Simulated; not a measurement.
Geometry relaxation of Ti

Ti (Im-3m, 1 atom in the cell), computed with DFT, PBE, PAW with the program's default frozen-core files, scalar-relativistic, no spin polarisation.

The structure was built on a prototype by a generator; it need not be a known phase. Its volume is 0.88 times that of the source entry. It belongs to a series of runs on one base structure; here: bcc relaxed under pressure, PAW files. Figures and captions count atoms from 1; the log counts them from 0 in places.

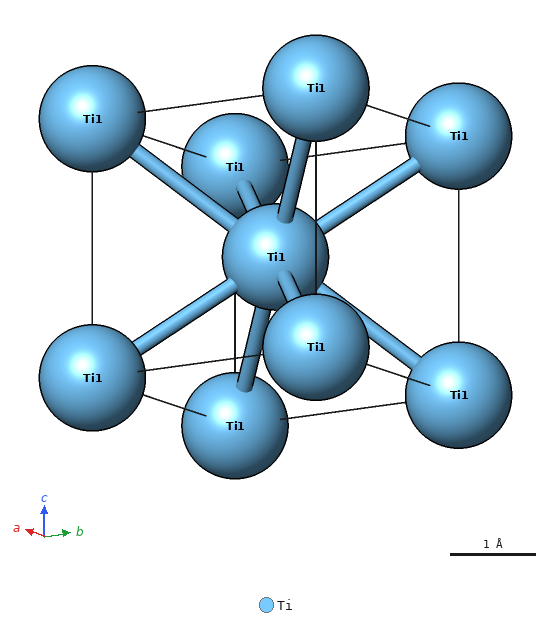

**Figure 1.** The structure as given in the input (ball-and-stick view of the cell 2 times as large as that of the calculation, set on its symmetry axes, seen at an oblique angle; atoms are numbered from 1 in the order of the input). Near neighbours in the crystal (not all of them lie inside the picture): Ti has 8 Ti at 2.71 Å.

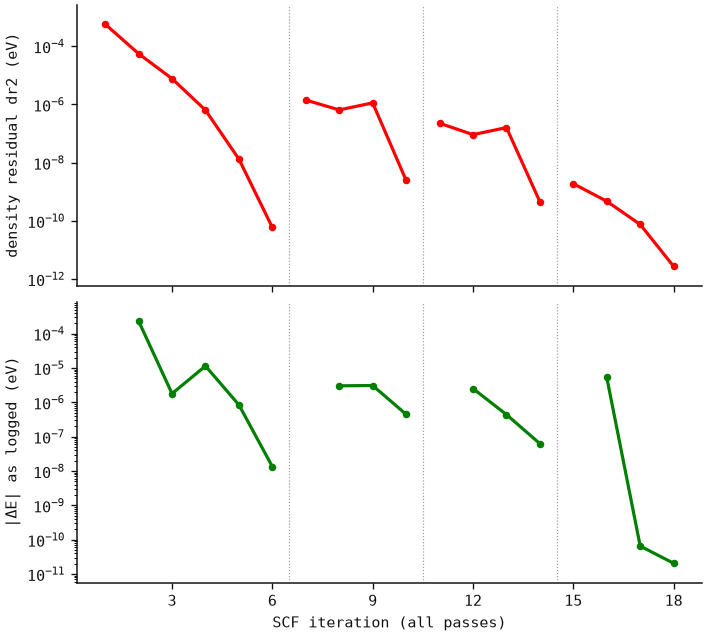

**Figure 2.** Convergence of the self-consistent field: density residual dr2 and size of the energy change against the SCF iteration. The dotted lines part the SCF passes of the relaxation: geometry steps, rejected trials and re-solves on a re-selected basis. The passes take 6, 4, 4 and 4 iterations.

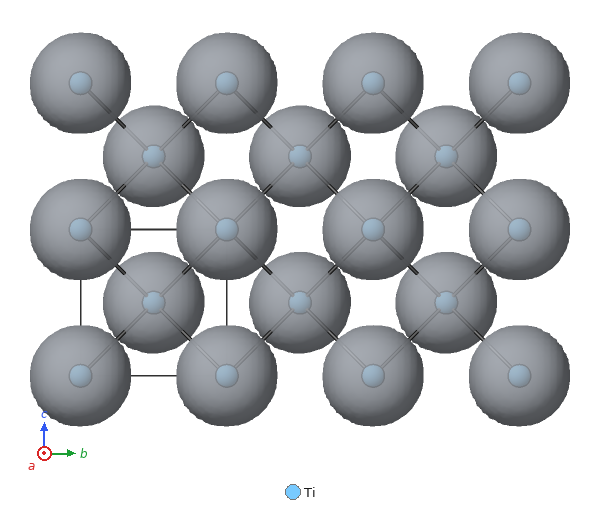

**Figure 3.** Isosurface of the valence pseudo-density at 0.3 e/Å³ (grey), seen along the a axis. Sticks mark near contacts. The outline is the cell set on symmetry axes. At this value the density breaks into separate islands; it holds about 80 % of the electrons treated as valence (semicore included). It is pinched off along the Ti–Ti (2.71 Å) contacts. On the grid the lowest density along these lines, outside the cores, is 0.22 e/Å³ (Ti–Ti, 2.71 Å). The plotted fields are those of the smooth pseudo-waves, so they aren't physical inside the PAW spheres.

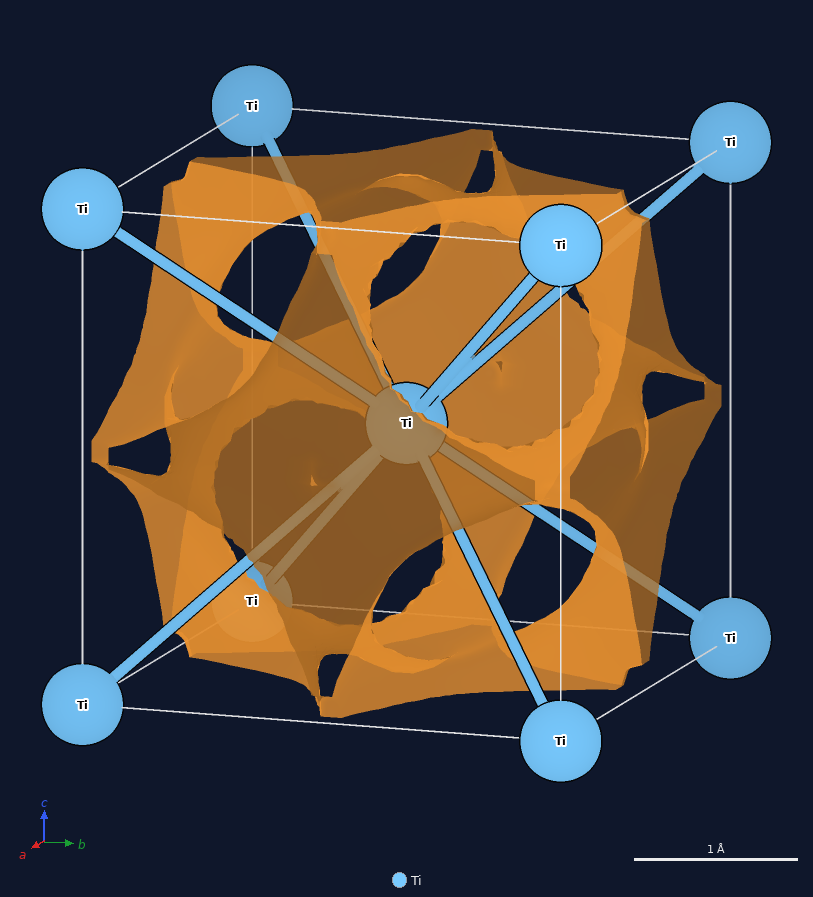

**Figure 4.** Isosurface of the ELF at 0.45 (orange), seen slightly off an axis. Core shells and regions of very low density are left out. Sticks mark near contacts. The outline is the cell set on symmetry axes. The ELF exceeds this value in one network that runs through the whole crystal, counted in one cell of 2 atoms. Profiles from the grid: Ti–Ti (2.71 Å): the ELF is about 0.15 at the midpoint (no shared electron pair).

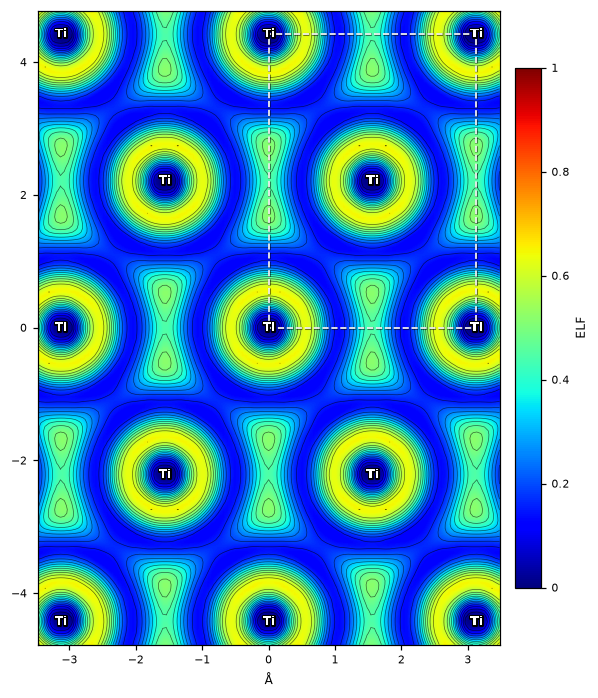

**Figure 5.** Electron localisation function on the (101) plane of the conventional cell. The section cuts through Ti sites. Ti–Ti (2.71 Å): the ELF is about 0.15 at the midpoint (no shared electron pair). The strong features right at Ti lie inside the PAW spheres (semicore, d or f shells) and say nothing about bonding.

These pictures come from the run below.

Input file
```yaml
crystal:
  lattice:
    - [-1.5674201603, 1.5674201603, 1.5674201603]
    - [1.5674201603, -1.5674201603, 1.5674201603]
    - [1.5674201603, 1.5674201603, -1.5674201603]
  atoms:
    - { symbol: Ti, position: [0.0, 0.0, 0.0] }
kpoints:
  mp_grid: { grid: [17, 17, 17] }
scf:
  occupations: { method: fermi_dirac, width: 0.1 }
hamiltonian:
  xc: pbe
  pseudopotentials: { kind: paw }
output:
  forces: true
  stress: true
  eigenvalues: true
  write_density: true
  write_potential: true
  elf: true
  volumetric_format: npy
relax:
  f_tol: 0.005
  max_steps: 40
  cell: { p_target: 16.0, stress_tol: 0.03 }
```

Run as:
```bash
dft run input.yaml --threads 1 --pin off --max-ram 3584MiB --backend cpu --events-out ev --progress --plain --runs-dir out
```

Output
```
Engine: dft, aarch64-unknown-linux-gnu
Pseudopotentials: kind: paw
Pseudopotential: Ti, paw, valence charge 12, recommended cutoff 420 eV (normal), Ti.paw
Functional definition: PBE
  parameter kappa = 0.804
  parameter beta = 0.06672455060314922
  exchange = pbe_x(kappa = kappa, mu = beta*pi^2/3)
  correlation = pbe_c(beta = beta)
Crystal: 1 atoms, lattice volume = 15.403 Å³
Basis set: ecut = 420 eV, 321 PW (Γ), exchange–correlation on 40×40×40 points (8 copies of the dense FFT grid, shifted against one another)
Bands: 10, of which v1, the nominal top of the filled ones, is band 6 counted from 1 (5 counted from 0)
Symmetry: 48 space group operations
Space group: Im-3m (ITA 229), of the structure as read, at distance tolerance 2.5e-5 Å
k-points: 165 of 4913
Non-local potential: Ti, projectors of the file, l = 0: 3, l = 1: 2, l = 2: 3, l = 3: 1
PAW form: soft (Blöchl's): semilocal exchange-correlation on the pseudo side does not see the compensation charge
PAW one-centre angular grid: Ti, 590 points (default); XC on 64 Gauss nodes
Initial density: superposition of atomic densities (neutral atoms: chi_scale 0, normalization atom), corrected by the library's trained network
Initial wavefunctions: pseudopotential atomic-orbital guess
Functional: x = pbe(κ = 0.804, μ = 0.2195149727645171), c = pbe(β = 0.06672455060314922)
SCF iter   1: F=—  HF=-2499.511800 eV  |F-HF|=—  |Δ(HF+E_count)|=         —  Δρ=2.37e-3  dr2=5.76e-4  ethr=1.77e-3  ⟨swp⟩=4.4  Hψ=8645  notcnv=0
preconditioner: auto → none  [metal: Δε(μ)=0.005 eV  Ē_g=4.645 eV  σ=0.100 eV  W_gap=0.01  n_scr=0 (ndim 8)  ℏωp=18.9 eV  f_vac=0.000  D(μ)=1.97/eV (n_scr^D=18)]
SCF iter   2: F=—  HF=-2499.511568 eV  |F-HF|=—  |Δ(HF+E_count)|=   2.33e-4  Δρ=1.09e-3  dr2=5.55e-5  ethr=4.80e-6  ⟨swp⟩=2.0  Hψ=3912  notcnv=0
SCF iter   3: F=—  HF=-2499.511570 eV  |F-HF|=—  |Δ(HF+E_count)|=   1.79e-6  Δρ=5.15e-4  dr2=7.70e-6  ethr=4.63e-7  ⟨swp⟩=2.1  Hψ=2467  notcnv=0
SCF iter   4: F=—  HF=-2499.511581 eV  |F-HF|=—  |Δ(HF+E_count)|=   1.14e-5  Δρ=1.37e-4  dr2=6.35e-7  ethr=6.42e-8  ⟨swp⟩=2.1  Hψ=1904  notcnv=0
iter 5 did not close the SCF: its close was put off for the readings that it lacked (scf_convergence_deferred on its scf_iter line)
SCF iter   5: F=-2499.511582 eV  HF=-2499.511582 eV  |F-HF|=1.06e-8  |Δ(HF+E_count)|=   8.40e-7  Δρ=1.75e-5  dr2=1.32e-8  ethr=5.30e-9  ⟨swp⟩=2.0  Hψ=1976  notcnv=0
SCF iter   6: F=-2499.511582 eV  HF=-2499.511582 eV  |F-HF|=5.09e-11  |Δ(HF+E_count)|=   1.34e-8  Δρ=1.16e-6  dr2=5.89e-11  ethr=1.10e-10  ⟨swp⟩=4.0  Hψ=7360  notcnv=0
SCF 1 converged in 6 iterations: F = -2499.511582 eV  dr2 = 5.89e-11
  greatest PAW one-centre occupation: 0.999 electrons in one spin orbital (limit 2), on the Ti atom at site 0 (counted from 0), in its partial waves of l = 0
relax step   1: F+E_penalty+E_count = -2499.51158189 eV  Δ(F+E_penalty+E_count) = +0.000e0 eV  max|allowed force component| = 0.000e0 eV/Å  Δτ_max = 0.0000 Å  P = +14.961 GPa  Ω = 15.403 Å³  (6 SCF iters, dr2 threshold 1.00e-7 eV, accepted)
Crystal: 1 atoms, lattice volume = 15.237 Å³
Initial density: handed on by an earlier stage of this run
Initial wavefunctions: those handed on with the density
iter 1 solved again at ethr=1.30e-8 eV; its pass at ethr=3.10e-3 eV (dr2=1.56e-6 eV) is discarded
SCF iter   1: F=—  HF=-2499.495165 eV  |F-HF|=—  |Δ(HF+E_count)|=         —  Δρ=1.42e-4  dr2=1.41e-6  ethr=1.30e-8  ⟨swp⟩=2.0  Hψ=11163  notcnv=0
preconditioner: auto → none  [metal: Δε(μ)=0.008 eV  Ē_g=4.706 eV  σ=0.100 eV  W_gap=0.02  n_scr=0 (ndim 8)  ℏωp=19.0 eV  f_vac=0.000  D(μ)=1.94/eV (n_scr^D=18)]
SCF iter   2: F=—  HF=-2499.495168 eV  |F-HF|=—  |Δ(HF+E_count)|=   3.02e-6  Δρ=1.01e-4  dr2=6.47e-7  ethr=1.18e-8  ⟨swp⟩=2.5  Hψ=2633  notcnv=0
SCF iter   3: F=—  HF=-2499.495171 eV  |F-HF|=—  |Δ(HF+E_count)|=   3.08e-6  Δρ=9.20e-5  dr2=1.13e-6  ethr=5.39e-9  ⟨swp⟩=2.0  Hψ=2741  notcnv=0
SCF iter   4: F=-2499.495171 eV  HF=-2499.495171 eV  |F-HF|=2.10e-9  |Δ(HF+E_count)|=   4.46e-7  Δρ=4.68e-6  dr2=2.46e-9  ethr=8.33e-10  ⟨swp⟩=4.8  Hψ=8551  notcnv=0
SCF 2 converged in 4 iterations: F = -2499.495171 eV  dr2 = 2.46e-9
relax step   2: F+E_penalty+E_count = -2499.49517079 eV  Δ(F+E_penalty+E_count) = +1.641e-2 eV  max|allowed force component| = 0.000e0 eV/Å  Δτ_max = 0.0000 Å  P = +16.630 GPa  Ω = 15.237 Å³  energy of the carried Pulay correction = +2.376e-5 eV  (4 SCF iters, dr2 threshold 1.00e-7 eV, accepted)
Crystal: 1 atoms, lattice volume = 15.299 Å³
iter 1 solved again at ethr=1.98e-9 eV; its pass at ethr=3.10e-3 eV (dr2=2.38e-7 eV) is discarded
SCF iter   1: F=—  HF=-2499.501529 eV  |F-HF|=—  |Δ(HF+E_count)|=         —  Δρ=5.62e-5  dr2=2.26e-7  ethr=1.98e-9  ⟨swp⟩=2.0  Hψ=11116  notcnv=0
preconditioner: auto → none  [metal: Δε(μ)=0.007 eV  Ē_g=4.686 eV  σ=0.100 eV  W_gap=0.02  n_scr=0 (ndim 8)  ℏωp=19.0 eV  f_vac=0.000  D(μ)=1.95/eV (n_scr^D=18)]
SCF iter   2: F=—  HF=-2499.501527 eV  |F-HF|=—  |Δ(HF+E_count)|=   2.51e-6  Δρ=3.85e-5  dr2=9.14e-8  ethr=8.33e-10  ⟨swp⟩=4.6  Hψ=8500  notcnv=0
SCF iter   3: F=—  HF=-2499.501527 eV  |F-HF|=—  |Δ(HF+E_count)|=   4.39e-7  Δρ=3.44e-5  dr2=1.60e-7  ethr=7.62e-10  ⟨swp⟩=7.6  Hψ=10078  notcnv=0
SCF iter   4: F=-2499.501527 eV  HF=-2499.501527 eV  |F-HF|=3.51e-10  |Δ(HF+E_count)|=   6.24e-8  Δρ=1.92e-6  dr2=4.51e-10  ethr=7.62e-10  ⟨swp⟩=4.5  Hψ=8396  notcnv=0
SCF 3 converged in 4 iterations: F = -2499.501527 eV  dr2 = 4.51e-10
relax step   3: F+E_penalty+E_count = -2499.50152690 eV  Δ(F+E_penalty+E_count) = -6.356e-3 eV  max|allowed force component| = 0.000e0 eV/Å  Δτ_max = 0.0000 Å  P = +15.996 GPa  Ω = 15.299 Å³  energy of the carried Pulay correction = +1.482e-5 eV  (4 SCF iters, dr2 threshold 1.00e-7 eV, accepted)
Initial wavefunctions: pseudopotential atomic-orbital guess (no wavefunctions were taken with the density)
iter 1 solved again at ethr=3.17e-8 eV; its pass at ethr=3.10e-3 eV (dr2=3.80e-6 eV) is discarded
SCF iter   1: F=—  HF=-2499.501518 eV  |F-HF|=—  |Δ(HF+E_count)|=         —  Δρ=8.39e-6  dr2=1.88e-9  ethr=3.17e-8  ⟨swp⟩=2.0  Hψ=12286  notcnv=0
SCF iter   2: F=—  HF=-2499.501513 eV  |F-HF|=—  |Δ(HF+E_count)|=   5.32e-6  Δρ=4.02e-6  dr2=4.69e-10  ethr=1.57e-11  ⟨swp⟩=2.0  Hψ=2662  notcnv=0
SCF iter   3: F=—  HF=-2499.501513 eV  |F-HF|=—  |Δ(HF+E_count)|=  6.50e-11  Δρ=7.64e-7  dr2=7.47e-11  ethr=3.91e-12  ⟨swp⟩=2.2  Hψ=2217  notcnv=0
SCF iter   4: F=-2499.501513 eV  HF=-2499.501513 eV  |F-HF|=4.09e-12  |Δ(HF+E_count)|=  2.05e-11  Δρ=2.88e-7  dr2=2.70e-12  ethr=1.00e-12  ⟨swp⟩=3.0  Hψ=6469  notcnv=0
SCF 4 converged in 4 iterations: F = -2499.501513 eV  dr2 = 2.70e-12
relax step   4: F+E_penalty+E_count = -2499.50151289 eV  Δ(F+E_penalty+E_count) = +1.401e-5 eV  max|allowed force component| = 0.000e0 eV/Å  Δτ_max = 0.0000 Å  P = +15.998 GPa  Ω = 15.299 Å³  stress off target by 1.56e-3 GPa  SCF on the basis re-selected at this cell (its energy is not comparable with the rows above)  (4 SCF iters)
basis re-selected at this cell: Δ(F+E_penalty+E_count) = +1.401e-5 eV, ΔP = +0.002 GPa vs the last step (what re-selecting the basis moved, of the pressure what is left beyond the Pulay correction that the steps carried, after the strain that the cell walked since its last selection, with what the two solves' SCF thresholds leave and, on support functions, any second-order correction that the steps lacked; it is no measure of the basis error at this ecutwfc). This SCF's stress stands 1.56e-3 GPa from its target on what of the cell is left free (relax.cell.stress_tol is 3.00e-2 GPa) and its largest allowed force component is 0.00e0 eV/Å (relax.f_tol is 5.00e-3 eV/Å): within both
SCF converged after 4 iterations
Free energy (F): -2499.501513 eV
Harris-Foulkes:  -2499.501513 eV  (|F-HF|=4.09e-12)
Internal energy: -2499.437116 eV  (E = F + TS)
E sigma→0 (E₀):  -2499.469314 eV
Entropy (-TS):   -0.064397 eV (-64.397 meV/atom)
Fermi energy:    15.212082 eV
--- Per-component energies (eV) ---
  E_band       = -129.745146
  E_kinetic    = 276.357132
  E_local      = -743.434120  (includes V_loc(G=0)·N_el)
  E_nonlocal   = 8.851488
  E_hartree    = 312.073058
  E_xc         = -98.539609
  E_vxc        = -123.401988  (∫ρ·V_xc dr)
  E_paw        = -1048.427086  (= ΣΔE_a)
  E_vpaw       = -172.263909  (= ΣTr[D̂ρ^β])
  E_aug_tail   = 0.000135  (compensation charges beyond the density's cutoff)
  E_ewald      = -1206.318113
  E_smearing   = -0.064397  (= −TS)
  E_closure    = 0.000000  (closes the sum)
  Σ components = -2499.501513   (vs F -2499.501513, Δ=0.00e0)
--- Forces (eV/Å), atoms counted from 1 ---
  atom   1  Ti    -0.00000000    -0.00000000     0.00000000
  max |Σ_I F_I| component: 3.70e-32 eV/Å
--- Stress (GPa, compression-positive) ---
       15.998440      -0.000000       0.000000
       -0.000000      15.998440       0.000000
       -0.000000       0.000000      15.998440
  P = ⅓ Tr σ = 15.9984 GPa (159.984 kbar)
--- Band table (eV; the first three rows and the last of 165) ---
  k-point 0: bands = ["-41.0288", "-16.7227", "-16.7227", "-16.7227", "9.0684", "16.3149", "16.3149", "16.3149", "18.3722", "18.3722"]
  k-point 1: bands = ["-41.0215", "-16.7587", "-16.7334", "-16.7230", "9.2020", "16.2491", "16.2970", "16.4172", "18.2920", "18.3758"]
  k-point 2: bands = ["-41.0005", "-16.8612", "-16.7640", "-16.7239", "9.5901", "16.0656", "16.2164", "16.7177", "18.1180", "18.3898"]
  k-point 164: bands = ["-40.6610", "-17.4035", "-17.3964", "-17.3964", "12.6733", "12.6762", "19.6642", "19.6642", "19.7686", "24.4411"]
--- Relaxed structure (3 steps of the walk, 3 accepted, 1 SCFs on fresh bases) ---
  F+E_penalty+E_count = -2499.50151289 eV   max|allowed force component| = 0.000e0 eV/Å   (the final SCF, on the basis selected at the relaxed cell)
  cell:  # Å, volume = 15.2991 Å³
    - [-1.563876189091515, 1.563876189091515, 1.563876189091515]
    - [1.563876189091515, -1.563876189091515, 1.563876189091515]
    - [1.563876189091515, 1.563876189091515, -1.563876189091515]
  atoms:
    - { symbol: Ti, position: [0.0, 0.0, 0.0] }
```

File rho_z.tsv
```
# z_ang	rho[e/angstrom^3]
# format = dft-planar-average/11
# lattice	-1.563876189	1.563876189	1.563876189
# lattice	1.563876189	-1.563876189	1.563876189
# lattice	1.563876189	1.563876189	-1.563876189
# sites	1
# site	22	0.000000000	0.000000000	0.000000000
0.000000	1.630490e0
0.135436	1.574895e0
0.270871	1.413645e0
0.406307	1.169220e0
0.541743	8.877378e-1
0.677178	6.276534e-1
0.812614	4.332151e-1
0.948050	3.160551e-1
1.083485	2.584538e-1
1.218921	2.339654e-1
1.354357	2.269839e-1
1.489792	2.339654e-1
1.625228	2.584538e-1
1.760663	3.160551e-1
1.896099	4.332151e-1
2.031535	6.276534e-1
2.166970	8.877378e-1
2.302406	1.169220e0
2.437842	1.413645e0
2.573277	1.574895e0
```

File v_z.tsv
```
# z_ang	v_es[eV]	v_tot[eV]
# format = dft-planar-average/11
# xc	pbe
# density_cutoff_ev	1680
# datasets	Ti=:simpson_from_first_knot:soft
# lattice	-1.563876189	1.563876189	1.563876189
# lattice	1.563876189	-1.563876189	1.563876189
# lattice	1.563876189	1.563876189	-1.563876189
# sites	1
# site	22	0.000000000	0.000000000	0.000000000
0.000000	1.658628e0	-1.183192e1
0.135436	1.884521e0	-1.153597e1
0.270871	2.559262e0	-1.064294e1
0.406307	3.671380e0	-9.165076e0
0.541743	5.191629e0	-7.145596e0
0.677178	7.037071e0	-4.691385e0
0.812614	9.048618e0	-2.032378e0
0.948050	1.099221e1	4.894149e-1
1.083485	1.258602e1	2.486706e0
1.218921	1.355870e1	3.644542e0
1.354357	1.385220e1	3.977508e0
1.489792	1.355870e1	3.644542e0
1.625228	1.258602e1	2.486706e0
1.760663	1.099221e1	4.894149e-1
1.896099	9.048618e0	-2.032378e0
2.031535	7.037071e0	-4.691385e0
2.166970	5.191629e0	-7.145596e0
2.302406	3.671380e0	-9.165076e0
2.437842	2.559262e0	-1.064294e1
2.573277	1.884521e0	-1.153597e1
```

Trajectory as extended XYZ (Å, eV, eV/Å), 4 frames, from step=1 to step=4
```
1
Lattice="-1.5674 1.5674 1.5674 1.5674 -1.5674 1.5674 1.5674 1.5674 -1.5674" Properties=species:S:1:pos:R:3:forces:R:3 step=1 energy=-2499.51158 pressure_GPa=14.96
Ti    0.0000    0.0000    0.0000    0.0000   0.0000   0.0000
1
Lattice="-1.5617 1.5617 1.5617 1.5617 -1.5617 1.5617 1.5617 1.5617 -1.5617" Properties=species:S:1:pos:R:3:forces:R:3 step=2 energy=-2499.49517 pressure_GPa=16.63
Ti    0.0000    0.0000    0.0000    0.0000   0.0000   0.0000
1
Lattice="-1.5639 1.5639 1.5639 1.5639 -1.5639 1.5639 1.5639 1.5639 -1.5639" Properties=species:S:1:pos:R:3:forces:R:3 step=3 energy=-2499.50153 pressure_GPa=16.00
Ti    0.0000    0.0000    0.0000    0.0000   0.0000   0.0000
1
Lattice="-1.5639 1.5639 1.5639 1.5639 -1.5639 1.5639 1.5639 1.5639 -1.5639" Properties=species:S:1:pos:R:3:forces:R:3 step=4 energy=-2499.50151 pressure_GPa=16.00
Ti    0.0000    0.0000    0.0000    0.0000   0.0000   0.0000
```

Summary

| quantity | value |
| --- | --- |
| outcome | converged |
| space group (tolerance 0.01 Å) | Im-3m (229) |
| electrons treated | 12 |
| free energy | −2499.5015 eV |
| Fermi energy | 15.212 eV |
| pressure | 16.00 GPa |
| final volume | 15.30 Å³ |
| largest force (length of the vector) at the end | under 0.001 eV/Å |
| final cell | a = 2.709 Å, b = 2.709 Å, c = 2.709 Å, α = 109.47°, β = 109.47°, γ = 109.47° |
| hardware | 1 thread of Arm Neoverse V2, 112 GiB of memory available, shared host |
| wall time | 6.9 s |
| peak memory | 0.31 GiB |

Notes

The cell was relaxed to the target pressure of the input; what is minimised is then the enthalpy E + pV.
